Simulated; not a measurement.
Cu (P6_3/mmc, No. 194): coordinates from a relaxation at fixed volume with DFT r2SCAN, scalar-relativistic, plane waves, PAW; the starting structure was generated, so it need not be a known form of this composition.

```xyz
2
Lattice="2.5315 0.0000 0.0000 -1.2657 2.1923 0.0000 0.0000 0.0000 4.1278" Properties=species:S:1:pos:R:3 pbc="T T T"
Cu    0.0000    1.4616    3.0959
Cu    1.2657    0.7308    1.0320
```

What will a projected-potential map along [100] show? Computed as the sum of neutral-atom potentials (tabulated electron scattering factors, B = 0.8 Å²) projected along the beam and smoothed by 0.25 Å; brighter is more positive. The display is stretched by a gamma of 0.6; percentages refer to the linear signal.

The columns repeat on a rectangular net of 2.19 × 4.13 Å (plane group p2mg). All columns are alike (Cu). The shortest distance between visible columns is 2.19 Å in projection. Along the beam the structure repeats every 2.53 Å (by the cell; the image doesn't show it).

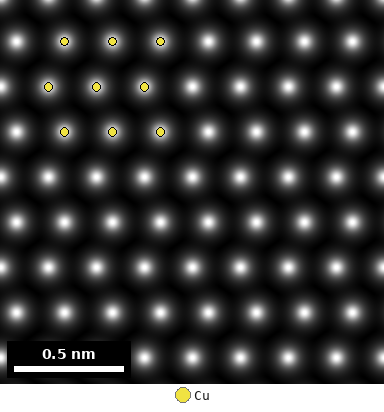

The simulated image, with the columns of the model marked in one corner.

Run time: the r2SCAN fixed-volume relaxation behind this (2 atoms in its input) took 13 s on 2 threads (processor not recorded). The program was a development build.
